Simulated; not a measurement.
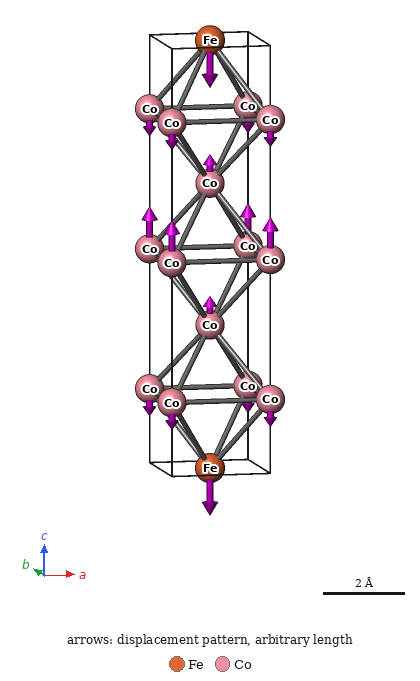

One vibrational mode of solid FeCo₅ (a generated structure) at the zone centre. The purple arrows are the displacements of the atoms (eigenvector over the root of the mass), of arbitrary overall length and sign. Style: ball-and-stick. Shown: the cell of the calculation, slightly off an axis.

The calculation used an electronic-structure code, DFT PBE, scalar-relativistic, plane waves, PAW. (plane-wave cutoff 420 eV; k-point mesh 14 × 14 × 4; occupations gaussian; smearing width 0.2 eV; collinear spin)

The frequencies depend somewhat on the k-mesh and the smearing.

Give the symmetry, activity and frequency of this mode.

Answer. This is the A₂u mode at 164 cm⁻¹, optical level 5 of 10, counted from below, infrared-active by symmetry. The Fe and Co (2g) sublattices move against the Co (1b) and Co (2h) sublattices, along c; the kinetic energy is shared as Co 63 %, Fe 37 %. In this calculation the crystal has no gap, so free carriers would screen its infrared response.

The PBE phonon run behind this needed 7.1 min of wall time on 4 threads of Intel Xeon Platinum 8488C (Sapphire Rapids), with a peak memory of 4.4 GiB. The host was shared with other jobs. The program was a development build.
